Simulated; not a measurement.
Structure (in its standard cell), the geometry relaxed with the program, DFT, BLYP, plane waves (420 eV) with PAW, scalar-relativistic; the starting structure was generated, so it need not be a known form of this composition:

```xyz
4
Lattice="2.7620 0.0000 0.0000 -1.3810 2.3920 0.0000 0.0000 0.0000 9.0071" Properties=species:S:1:pos:R:3 pbc="T T T"
Rh    0.0000    0.0000    0.0000
Rh    0.0000    0.0000    4.5036
Rh    0.0000    1.5946    2.2518
Rh    1.3810    0.7973    6.7554
```

**Predict the [100] zone-axis pattern (100 kV, kinematic, B = 0.8 Å²).**

The spots form a rectangular net whose two shortest vectors correspond to d = 9.01 Å and 2.39 Å, 90.0° apart. They are 0 0 1 (itself extinct) and 0 1 0. The pattern has symmetry 2mm. A screw axis and a glide plane both extinguish reflections such as 0 0 1, 0 0 3, 0 0 5; reflections such as 0 3 -1, 0 3 1, 0 3 3 are allowed by the space group but vanish because the atoms sit on special positions; reflections such as 0 0 2, 0 0 6, 0 0 10 are allowed by the space group alone, but for these atoms absent or too weak to see.

Strongest reflections with d > 0.80 Å, one of each family (|F|² from tabulated Gaussian fits of the electron scattering factors, times a small damping for the curvature of the Ewald sphere):

```tsv
hkl	d (Å)	I (strongest = 100)
0 0 4	2.252	100
0 1 2	2.112	50
0 1 1	2.312	20
0 0 8	1.126	19
0 1 6	1.272	16
0 1 3	1.871	13
```

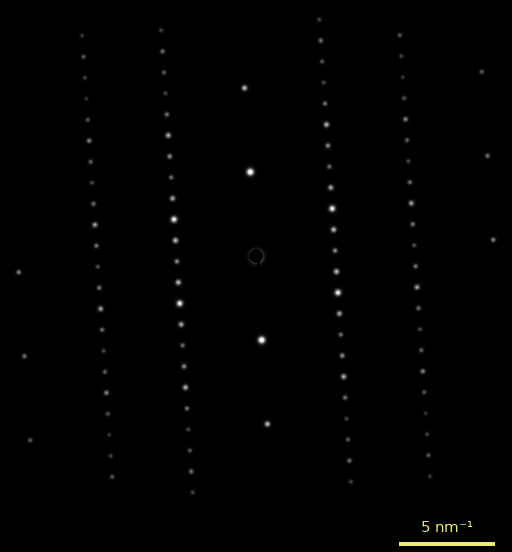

Calculated pattern, seen from the source side with [100] pointing towards the source.

The BLYP relaxation behind this (4 atoms in its input) needed 22 s of wall time on 2 threads of Arm Neoverse V1. The host was shared with other jobs. The program was a development build.
